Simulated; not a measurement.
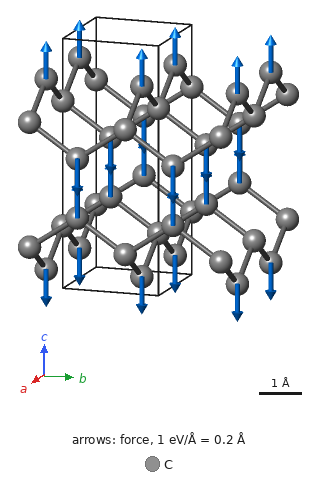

Starting geometry of a crystal of C (a generated structure, set up in P4_2/mmc) (coarse preliminary run) with the computed forces as blue arrows. A ball-and-stick model of the cell of the calculation, repeated 2 × 2 × 1 with one cell outlined, seen slightly off an axis.

Level of theory: DFT PBE, scalar-relativistic, plane waves, PAW. Set-up: plane-wave cutoff 420 eV; k-point mesh 8 × 8 × 4; occupations gaussian; smearing width 0.1 eV; no spin polarisation; cell and atoms relaxed; force threshold 0.04 eV/Å; at most 70 steps.

Q: Is this structure relaxed? If not, where do the atoms go?

A: It isn't relaxed: the largest force vector, on C atoms, is 4.67 eV/Å. The atoms end up moving mostly along the starting forces (cosine between the two patterns 1.00). The largest moves relative to the cell, 0.040 Å, are those of C atoms. The volume changes by +11.2 %, with a = b 2.430 → 2.596 Å (+6.8 %), c 6.150 → 5.994 Å (−2.5 %). Near-neighbour distances that change, for instance: C–C 1.459 → 1.342 Å, C–C 1.459 → 1.539 Å. Bond angles that change, for instance: C–C–C 112.8° → 115.0°. The space group stays P4_2/mmc (No. 131). The energy falls by 1.353 eV per cell of the calculation in 6 accepted moves (8 points after the start). The largest force component goes from 4.7 to 0.0046 eV/Å. The pressure goes from 32.21 to 0.04 GPa. At 2 points the geometry stayed and the basis and grid were re-selected for the new cell (energy shift of 42.3 meV per cell of the calculation at most each time).

Time and hardware: the PBE cell relaxation behind this (6 atoms in its input) took 9.8 s of wall time on one thread of Intel Xeon 6975P-C (Granite Rapids), with a peak memory of 0.34 GiB. Command: `dft run input.yaml --threads 1 --pin off --max-ram 2048MiB --backend cpu --events-out ev --progress --plain --runs-dir out`. The host was shared, and the program was a development build.
